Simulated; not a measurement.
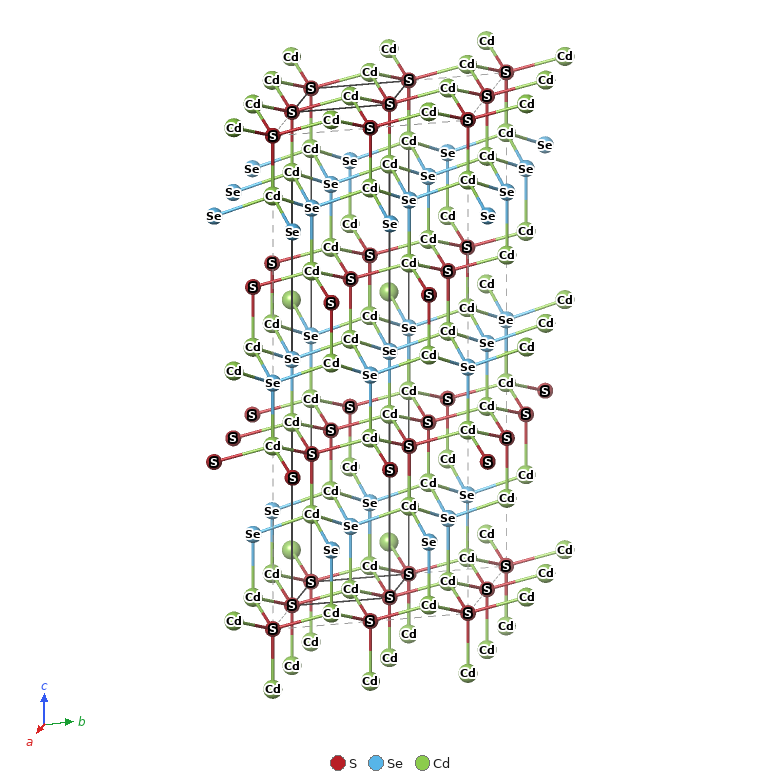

Cd₂SeS (space group R3m, No. 160): the input geometry of an electronic-structure calculation (not necessarily at equilibrium); the starting structure was generated, so it need not be a known form of this composition.

Bonds are taken as Cd–S below 2.9 Å and Cd–Se below 3 Å; no other contact counts. The graph is simplified in the usual way: terminal and isolated atoms are pruned, two-connected atoms become edges.

### What kind of net remains, and which atoms are its nodes?

A uninodal 4-connected, three-periodic net: S, Se and Cd are 4-connected nodes.

### Does the net have a name?

It is the dia net, known from diamond, zinc blende and cristobalite.

### Is the net interpenetrated?

It is a single net, without interpenetration.

### How many nodes does the smallest cycle have?

Six.

### Give the point symbol of each node (shortest cycle at each angle).

S, Se and Cd: 6^6.

The simplified net, drawn on the atoms' positions. Nodes are coloured by element. Short stubs are edges that leave the cut-out.

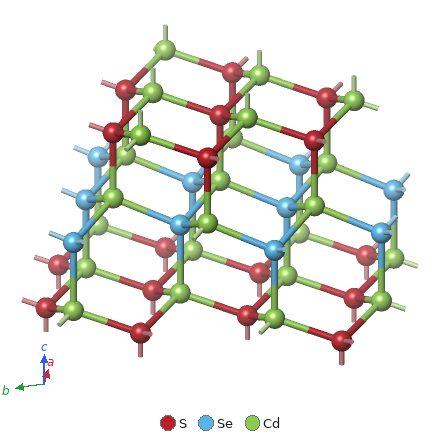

Time and hardware: the r2SCAN dynamics run behind this (4 atoms in its input) took 2.1 min on 4 threads (processor not recorded). Launch command: `dft run input.yaml --threads 4 --pin off --max-ram 3686MiB --backend cpu --events-out ev --progress --plain --runs-dir out`. The program was a development build.
